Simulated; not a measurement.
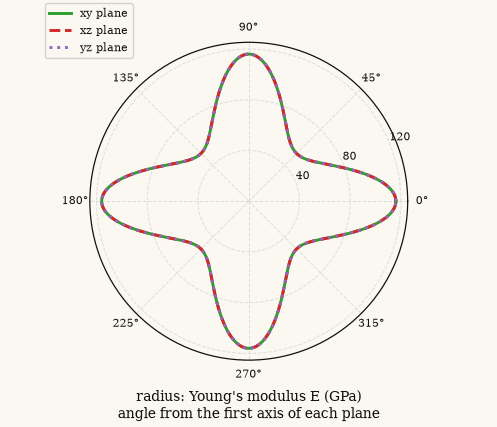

Caption: Young's modulus as a function of direction in the xy, xz and yz planes for TiMo, space group Pm-3m (No. 221) (cell built by us, not taken from a database).

Over all directions E runs from 45 to 116 GPa, a ratio of 2.6, a strong anisotropy. E is 116 GPa along x, y and z alike, and 45 GPa along the body diagonal x + y + z. The Hill averages are K = 170 GPa and G = 23 GPa, Poisson's ratio 0.43; K/G = 7.25, above Pugh's empirical 1.75, a sign of ductile behaviour in a metal.

Computed with an electronic-structure code: elastic stress-strain coefficients at zero temperature from small strains of the given cell, Voigt order xx yy zz yz xz xy, Cartesian axes of the cell vectors; plane waves with PAW datasets, Γ-centred k mesh. Level: PBE, no spin polarisation.

```
         setting        value
     wave cutoff       420 eV
          k mesh     20×20×20
     occupations  Fermi–Dirac
  smearing width      0.15 eV
            ions      relaxed
strain amplitude        0.005
```

Starting cell:
```
CELL_PARAMETERS angstrom
3.17000 0.00000 0.00000
0.00000 3.17000 0.00000
0.00000 0.00000 3.17000
ATOMIC_POSITIONS crystal
Ti 0.50000 0.50000 0.50000
Mo 0.00000 0.00000 0.00000
```

Keep in mind: metal sensitive to the k mesh.

Input file:
```
crystal:
  lattice:
    - [3.1699979193, 0.0, 0.0]
    - [0.0, 3.1699979193, 0.0]
    - [0.0, 0.0, 3.1699979193]
  atoms:
    - { symbol: Ti, position: [0.5, 0.5, 0.5] }
    - { symbol: Mo, position: [0.0, 0.0, 0.0] }
basis:
  ecutwfc: 420
kpoints:
  mp_grid: { grid: [20, 20, 20] }
hamiltonian:
  xc: pbe
scf:
  occupations: { method: fermi_dirac, width: 0.15 }
output:
  forces: true
  stress: true
  eigenvalues: true
elastic:
  mode: relaxed_ion
  amplitude: 0.005
```

Launched with:
```bash
dft run input.yaml --threads 1 --pin off --max-ram 2560MiB --backend cpu --events-out ev --progress --plain --runs-dir out
```

The PBE elastic-constant run behind this (2 atoms in its input) took 3.2 min on one thread of Intel Xeon at 2.7 GHz, with a peak memory of 0.94 GiB. The host was shared, and the program was a development build.
